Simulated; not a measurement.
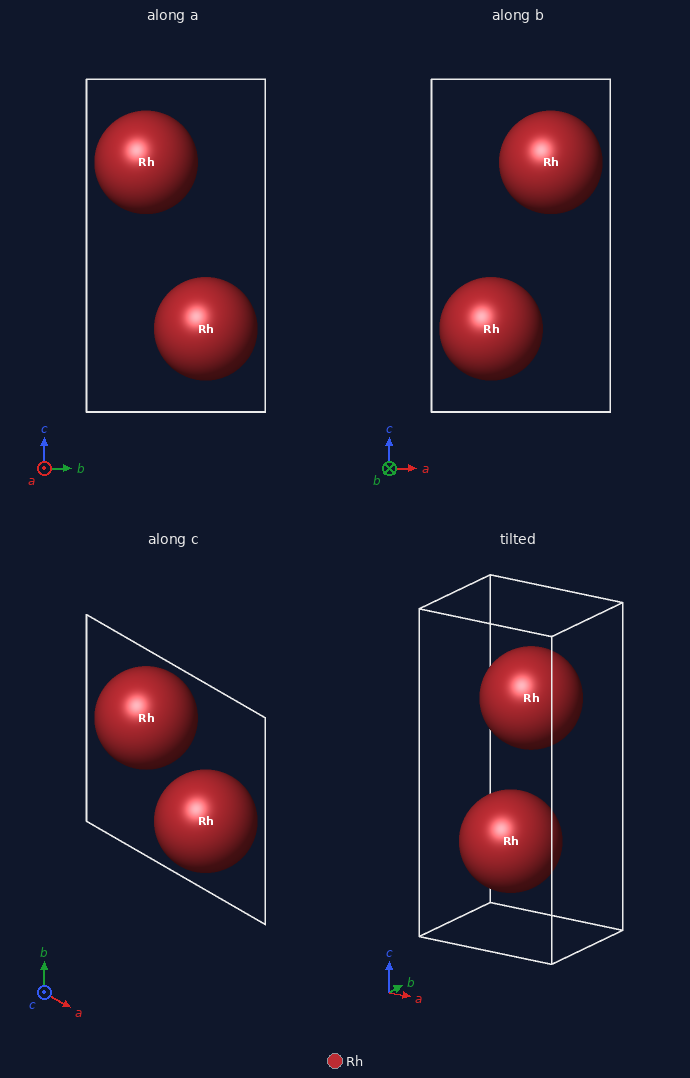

Crystal structure, spheres-only style, seen along the a axis, along the b axis, along the c axis and slightly off an axis. The frame is the conventional unit cell; atoms at its boundary are shown with their periodic copies.

Lattice parameters: a = 2.6297 Å, b = 2.6297 Å, c = 4.2359 Å, α = 90.000°, β = 90.000°, γ = 120.000°.

Q: Transcribe the picture into a CIF with its space group and independent sites.

A:
```cif
data_structure
_symmetry_space_group_name_H-M 'P 63/m m c'
_symmetry_Int_Tables_number 194
_cell_length_a 2.6297
_cell_length_b 2.6297
_cell_length_c 4.2359
_cell_angle_alpha 90.000
_cell_angle_beta 90.000
_cell_angle_gamma 120.000
_cell_volume 25.37
loop_
_atom_site_label
_atom_site_type_symbol
_atom_site_symmetry_multiplicity
_atom_site_Wyckoff_symbol
_atom_site_fract_x
_atom_site_fract_y
_atom_site_fract_z
_atom_site_occupancy
Rh1 Rh 2 c 0.6667 0.3333 0.7500 1
```

Starting structure: a structure type filled with this element by a generator (whether the element takes this form wasn't checked). Earlier steps of the study may have refined or changed the cell and positions. A calculation with the program used it as input.

At this level of theory the cell isn't at rest (compressed, at 29 GPa), so its distances can differ from those at equilibrium, the more so the softer the solid.

Run time: the r2SCAN equation of state behind this (2 atoms in its input) took 37 s (wall time) on one thread of Intel Xeon Platinum 8259CL (Skylake/Cascade Lake). The command was `dft run input.yaml --threads 1 --pin off --max-ram 3584MiB --backend cpu --events-out ev --progress --plain --runs-dir out`. The host was shared with other jobs. The program was a development build.
